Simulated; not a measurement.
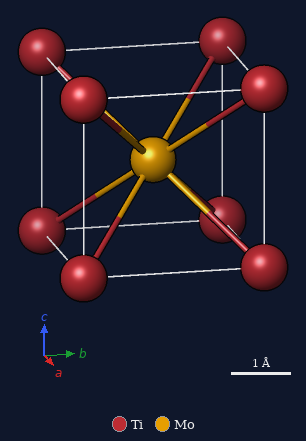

Lattice vibrations of solid TiMo (a generated structure), space group Pm-3m (No. 221), at the zone centre. Style: ball-and-stick. Shown: the cell of the calculation, slightly off an axis.

Level of theory: DFT PBE, scalar-relativistic, plane waves, PAW.

Input file:
```yaml
crystal:
  lattice:
    - [3.1699979392, 0.0, 0.0]
    - [0.0, 3.1699979392, 0.0]
    - [0.0, 0.0, 3.1699979392]
  atoms:
    - { symbol: Ti, position: [0.0, 0.0, 0.0] }
    - { symbol: Mo, position: [0.5, 0.5, 0.5] }
basis:
  ecutwfc: 420
kpoints:
  mp_grid: { grid: [20, 20, 20] }
hamiltonian:
  xc: pbe
scf:
  occupations: { method: fermi_dirac, width: 0.15 }
output:
  eigenvalues: true
phonons:
  method: dfpt
  eigenvectors: true
```

Launched with:
```bash
dft run input.yaml --threads 1 --pin off --max-ram 2560MiB --backend cpu --events-out ev --progress --plain --runs-dir out
```

The frequencies depend somewhat on the k-mesh and the smearing.

Question: Which optical modes does it have, at what frequencies, and is it stable there?

Answer: The calculation's cell holds 2 atoms, so there are 3 optical modes, in 1 level. The optical modes span T₁u. No level is unstable.

| level | symmetry | frequency (cm⁻¹) | activity |
| --- | --- | --- | --- |
| 1 | T₁u | 243 | infrared-active |

The crystal is a metal, so free carriers screen the infrared response.

The displacement patterns (one member of each degenerate set):

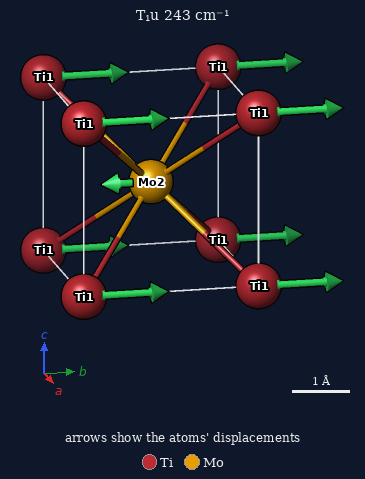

Time and hardware: the PBE phonon run behind this took 84 s (wall time) on one thread of Intel Xeon at 2.7 GHz, with a peak memory of 1.4 GiB. The host was shared with other jobs. The program was a development build.
